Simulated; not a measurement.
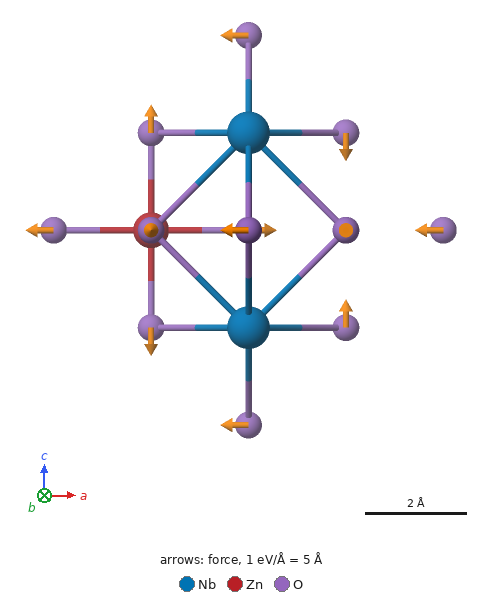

Starting geometry of crystalline Nb₂ZnO₆ (a generated structure, set up in Fm-3m) (coarse preliminary run) with the computed forces as orange arrows. Style: ball-and-stick. Shown: the atoms within 4.2 Å of the atom that moves most (axes of the conventional cell (4 times the calculation's cell)), along the b axis. Lengths and directions refer to the drawn axes.

Method: DFT PBE, scalar-relativistic, plane waves, PAW. (plane-wave cutoff 420 eV; k-point mesh 4 × 4 × 4; occupations gaussian; smearing width 0.1 eV; no spin polarisation; cell and atoms relaxed; force threshold 0.04 eV/Å; at most 70 steps)

Question: What follows when this structure is relaxed?

Answer: It isn't relaxed: the largest force vector, on O atoms, is 0.11 eV/Å. The atoms end up moving mostly along the starting forces (cosine between the two patterns 1.00). The largest moves relative to the cell, 0.089 Å, are those of O atoms. Nb and Zn stay in place. Cell: a = b = c 7.722 → 7.024 Å (−9.0 %). Volume −24.7 %. Among the contacts that change: Nb–O 2.730 → 2.485 Å, O–Zn 1.930 → 1.845 Å. Among the angles between lasting bonds that change: Nb–O–Nb 180.0° → 175.9°, Nb–O–Zn 90.0° → 87.9°. The space group stays Fm-3m (No. 225). The energy falls by 3.436 eV per cell of the calculation in 5 accepted moves (7 points after the start). Largest force component: 0.11 eV/Å at the start, 0.0015 eV/Å at the end. The pressure goes from −28.82 to 0.00 GPa. The SCF was repeated twice at an unchanged geometry on a basis and grid sized afresh for the cell, which shifted the energy by 38.6 meV per cell of the calculation at most. The run took 48 s on 1 thread of Arm Neoverse N1, with other jobs on the host, peak memory 0.46 GiB.
